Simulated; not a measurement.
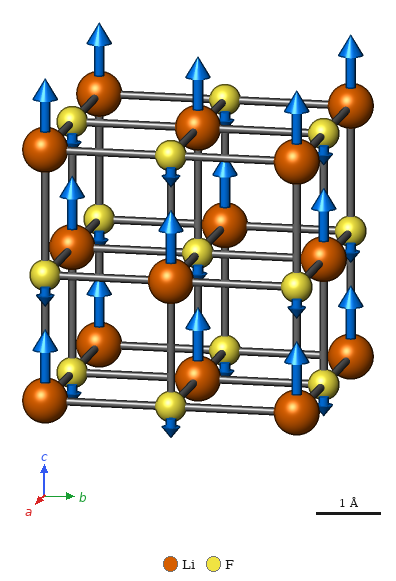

The lowest optical mode of crystalline LiF (a generated structure), space group Fm-3m (No. 225), at the zone centre. Displacements are drawn as blue arrows; their common scale and sign are arbitrary. Style: ball-and-stick. Shown: the conventional cell (4 times the calculation's cell), slightly off an axis. Lengths and directions refer to the drawn axes.

These are results of DFT PBE, scalar-relativistic, plane waves, PAW, not measurements.

The input:
```yaml
crystal:
  lattice:
    - [0.0, 2.03397884, 2.03397884]
    - [2.03397884, 0.0, 2.03397884]
    - [2.03397884, 2.03397884, 0.0]
  atoms:
    - { symbol: Li, position: [0.0, 0.0, 0.0] }
    - { symbol: F, position: [0.5, 0.5, 0.5] }
basis:
  ecutwfc: 420
kpoints:
  mp_grid: { grid: [12, 12, 12] }
hamiltonian:
  xc: pbe
scf:
  occupations: { method: fixed }
output:
  eigenvalues: true
phonons:
  method: dfpt
  dielectric: true
  rigid_motions: translations
  eigenvectors: true
  qmesh: [4, 4, 4]
  temperatures: { t_max: 1000, t_step: 100 }
  qpath:
    path:
      - [[0.0, 0.0, 0.0], [0.5, 0.0, 0.5], [0.625, 0.25, 0.625]]
      - [[0.375, 0.375, 0.75], [0.0, 0.0, 0.0], [0.5, 0.5, 0.5], [0.5, 0.25, 0.75], [0.5, 0.0, 0.5]]
    npoints: 8
```

Command:
```bash
dft run input.yaml --threads 1 --pin off --max-ram 2560MiB --backend cpu --events-out ev --progress --plain --runs-dir out
```

Frequencies are those without the non-analytic (LO–TO) term.

Q: Is this crystal at a minimum with respect to the drawn distortion?

A: Yes: this softest mode has a real frequency, and so have all others here. That speaks for this wave vector alone: the rest of the zone isn't judged here. This is the T₁u mode (triply degenerate; one member of the set is drawn) at 266 cm⁻¹, the only optical level, infrared-active by symmetry. The Li sublattice moves against the F sublattice, along c; it stretches short F–Li bonds (2.03 Å); the kinetic energy is shared as Li 73 %, F 27 %. Its infrared intensity is 15 (D/Å)²/amu for the set. The value is the transverse one; the longitudinal partner lies at 619 cm⁻¹.

Cost: the PBE phonon run behind this needed 2.1 min on one thread of Arm Neoverse V2, with a peak memory of 0.85 GiB. The host was shared, and the program was a development build.
